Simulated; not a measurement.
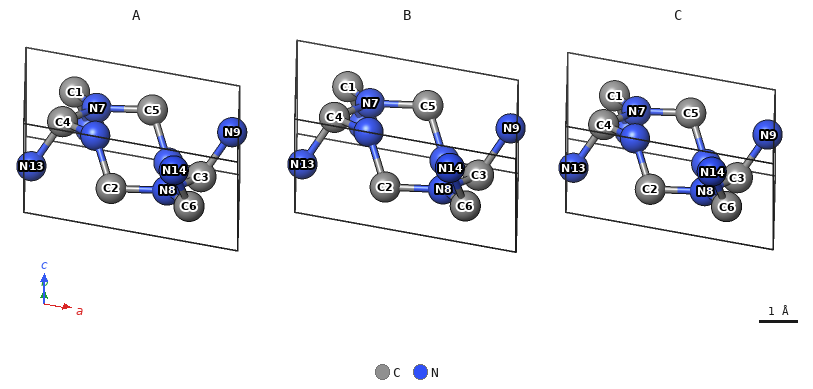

3 geometries from one relaxation of solid C3N4 (built on the beta-nitride host type), in shuffled order. The picture is a ball-and-stick view of the cell of the calculation, seen from a free direction.

The calculation used DFT, PBE, plane waves, PAW. Set-up: plane-wave cutoff 420 eV; k-point mesh 6 × 6 × 8; occupations fermi dirac; smearing width 0.02 eV; no spin polarisation; cell and atoms relaxed; force threshold 0.005 eV/Å.

Q: Order the frames from highest to lowest energy.

A: B, A, C. They are steps 0, 1, 9, at +316 meV per atom, +63.9 meV per atom relative to the last. The largest moves relative to the cell, 0.026 Å, are those of C atoms. Largest moves by element: C 0.026 Å, N 0.018 Å. The volume changes by −19.0 %, with a = b 6.879 → 6.448 Å (−6.3 %), c 2.628 → 2.422 Å (−7.8 %). Among the contacts that change: C–N 1.569 → 1.459 Å. The space group stays P6_3/m (No. 176). Over 7 accepted moves (9 points after the start) the energy falls by 316 meV per atom. The largest force component goes from 0.46 to 0.00045 eV/Å. Pressure: −56.22 GPa at the start and −0.03 GPa at the end. At 2 points the geometry stayed and the basis and grid were re-selected for the new cell (energy shift of 3.7 meV per atom at most each time). The run took 23 s on 1 × NVIDIA H100 80GB HBM3 with 2 threads of AMD EPYC 7R13 Processor (Zen 3), with other jobs on the host, peak memory 1 GiB.
